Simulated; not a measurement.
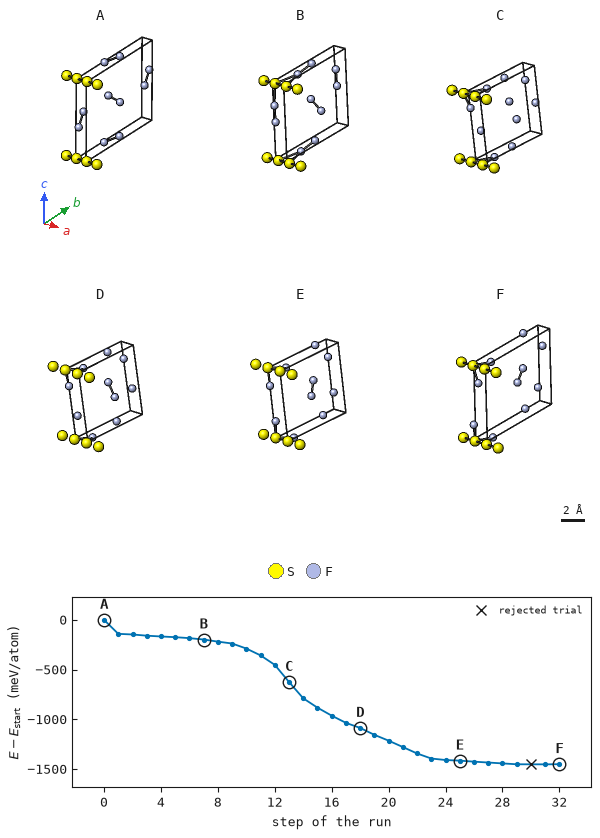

Frames of a relaxation of crystalline SF$_{6}$ (built on the LiC6-191 type type), marked on the history of the run. Style: ball-and-stick. Shown: the cell of the calculation, reduced to other axes, slightly off an axis. Lengths and directions refer to the drawn axes.

Case: shaken.

Level of theory: DFT, PBEsol, plane waves, PAW. Set-up: plane-wave cutoff 420 eV; k-point mesh 6 × 6 × 8; occupations fermi dirac; smearing width 0.05 eV; no spin polarisation; cell and atoms relaxed; force threshold 0.01 eV/Å; at most 120 steps.

Q: Describe the path.

A: The run was cut off at its time limit before the relaxation converged, so the last structure is only a point on the way. Over 31 accepted moves (32 points after the start) the energy falls by 1451 meV per atom. The largest force component goes from 9.3 to 0.086 eV/Å. Pressure: 3.94 GPa at the start and 0.26 GPa at the end. The line search rejected the trial step at point 30 of the run, counted from 0. An F atom moves most relative to the cell: 1.74 Å along [3 3 1]. Largest moves by element: F 1.74 Å, S 0.48 Å. The volume changes by +5.9 %, with a 2.424 → 2.741 Å (+13.1 %), b 7.118 → 6.784 Å (−4.7 %), c 7.139 → 6.756 Å (−5.4 %), α 60.7° → 64.9°, β 89.1° → 89.3°, γ 88.6° → 88.4°. Some distances before and after: F–F 1.450 → 3.722 Å, F–F 1.638 → 3.874 Å, F–S 3.107 → 1.623 Å, F–S 3.031 → 1.628 Å. New near contacts form: F–S (2.89 → 1.62 Å), F–S (3.03 → 1.63 Å), F–S (3.10 → 1.63 Å), F–S (3.11 → 1.62 Å). Near contacts open: F–F (1.45 → 3.72 Å). The space group stays P1 (No. 1). Cost: 15 min on 4 threads of Intel(R) Xeon(R) Processor @ 2.50GHz (Skylake/Cascade Lake) (shared host), peak memory 0.82 GiB. From step 0 to 7: an F atom moves most (1.09 Å), volume −3.7 %, energy −198 meV per atom. From step 7 to 13: an F atom moves most (0.76 Å), volume −15.6 %, energy −427 meV per atom. From step 13 to 18: an F atom moves most (0.67 Å), volume +9.6 %, energy −462 meV per atom. From step 18 to 25: an F atom moves most (0.83 Å), volume +7.0 %, energy −329 meV per atom. From step 25 to 32: F atoms move most (0.61 Å), volume +11.1 %, energy −35.7 meV per atom.

Limits of the set-up: without a dispersion correction the spacing of layers or molecules that only dispersion holds together is unreliable.
